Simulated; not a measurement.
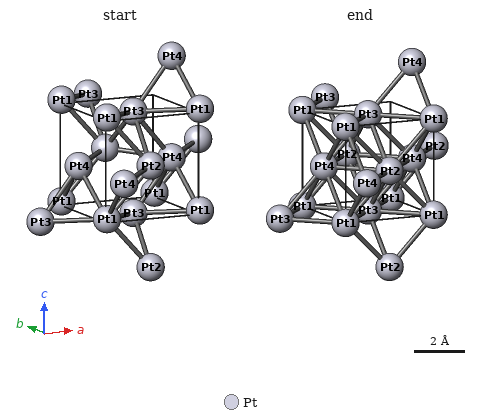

The structure of a crystal of Pt (built on the N_198 type) (coarse preliminary run) before (left) and after (right) a relaxation, at one scale.

Style: ball-and-stick. Shown: the cell of the calculation, from a free direction.

Case: N type (P2_13, No. 198).

Method: DFT PBE, scalar-relativistic, plane waves, PAW. Set-up: plane-wave cutoff 420 eV; k-point mesh 4 × 4 × 4; occupations gaussian; smearing width 0.1 eV; no spin polarisation; cell and atoms relaxed; force threshold 0.04 eV/Å; at most 70 steps.

**Describe what moved and what it gained.**

After 4 accepted moves (5 points after the start) the energy has fallen by 331 meV per atom. Largest force component: 0.28 eV/Å at the start, 0.00024 eV/Å at the end. Pressure: −19.71 GPa at the start and 0.00 GPa at the end. At 1 point the geometry stayed and the basis and grid were re-selected for the new cell (energy shift of 1.2 meV per atom at most each time). The largest moves relative to the cell, 0.21 Å, are those of Pt1, Pt2, Pt3 and Pt4. Pt1 goes along [−1 −1 −1]. Cell: a = b = c 4.189 → 3.966 Å (−5.3 %). Volume −15.2 %. Among the contacts that change: Pt1–Pt2 3.155 → 2.804 Å. Bond angles that change, for instance: Pt2–Pt1–Pt3 68.5° → 60.0°, Pt2–Pt1–Pt4 128.2° → 120.0°, Pt2–Pt1–Pt2 96.8° → 90.0°. The space group (tolerance 0.01 Å) goes from P2_13 (No. 198) to Fm-3m (No. 225). The run took about 8 core-seconds on a shared host.

Limits of the set-up: the k-point mesh is coarse for a cell with partly filled bands.
